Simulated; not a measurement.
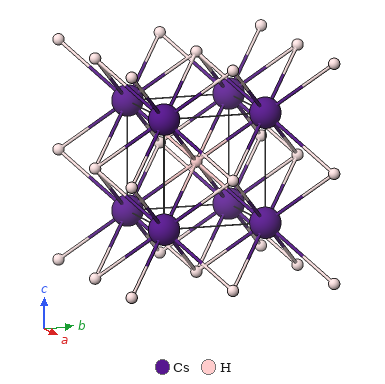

Ball-and-stick representation of a periodic structure, projected slightly off an axis. The frame is the conventional unit cell; atoms at its boundary are shown with their periodic copies. The bonded neighbours beyond the faces are included, in fainter colours.

CsH, space group P4/mmm (No. 123), a = 3.659 Å, b = 3.659 Å, c = 3.812 Å, α = 90.00°, β = 90.00°, γ = 90.00°. The model was built from a structure type filled with these elements by a generator (whether the compound takes this form wasn't checked). The cell was then strained or its atoms displaced on purpose. It was run through an electronic-structure code as a DFT input.

This one geometry was computed with an electronic-structure code (DFT, plane waves, PAW) at three levels of theory: r2SCAN, HSE06 and PBE. It was relaxed with r2SCAN and then strained.

### How does the band gap change with the level of theory?

PBE: a gap of 2.52 eV, direct; r2SCAN: a gap of 2.94 eV, direct; HSE06: a gap of 3.43 eV, direct.

### Collect the results in a table.

| level | cutoff (eV) | k-mesh of the run's cell | gap (eV) | pressure (GPa) |
| --- | --- | --- | --- | --- |
| r2SCAN | 500 | 6×6×6 | 2.94 | 1.4 |
| HSE06 | 420 | 4×4×4 | 3.43 | 1.6 |
| PBE | 420 | 6×6×6 | 2.52 | 1.8 |

Gaps are taken on the k-mesh or band path of each run.

Wall time of the runs with 2 atoms in the input: PBE single point, 0.52 s; r2SCAN single point, 1.2 s; HSE06 single point, 7.8 s. They ran on 4 threads of Arm Neoverse V2. Launch command: `dft run input.yaml --threads 4 --pin off --max-ram 3686MiB --backend cpu --events-out ev --progress --plain --runs-dir out`. This isn't a like-for-like benchmark. The hosts were shared, so the times are rough. The program was a development build.
